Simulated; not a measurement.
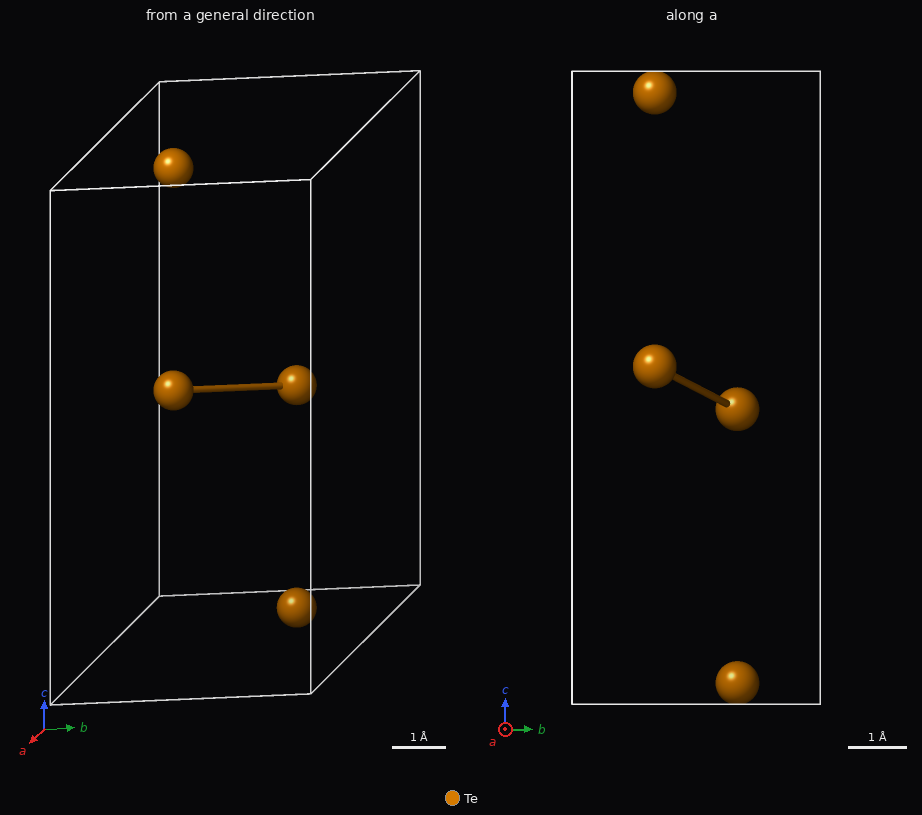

This ball-and-stick model is shown from a general direction and along the a axis. One conventional unit cell is framed, with atoms on its boundary repeated.

Cell parameters: a = 4.969 Å, b = 4.969 Å, c = 10.981 Å, α = 90.00°, β = 90.00°, γ = 120.00°.

Contacts drawn as bonds: Te–Te up to 3.20 Å (cut-off distances).

> How many atoms does the cell contain?

4 (tellurium), counting shared atoms by their share.

> State the space group and its number.

P6_3/mmc (No. 194), with Te on 4f.

> How do the bonded atoms link up through the crystal?

The contacts within bonding distance build Te layers parallel to (001).

It goes back to a textbook structure type filled with this element (whether it is the usual form wasn't checked). The geometry was optimised with DFT PBE, scalar-relativistic, plane waves, PAW.

Time and hardware: the PBE cell relaxation behind this (4 atoms in its input) took 35 s of wall time on one thread (processor not recorded). The program was a development build.
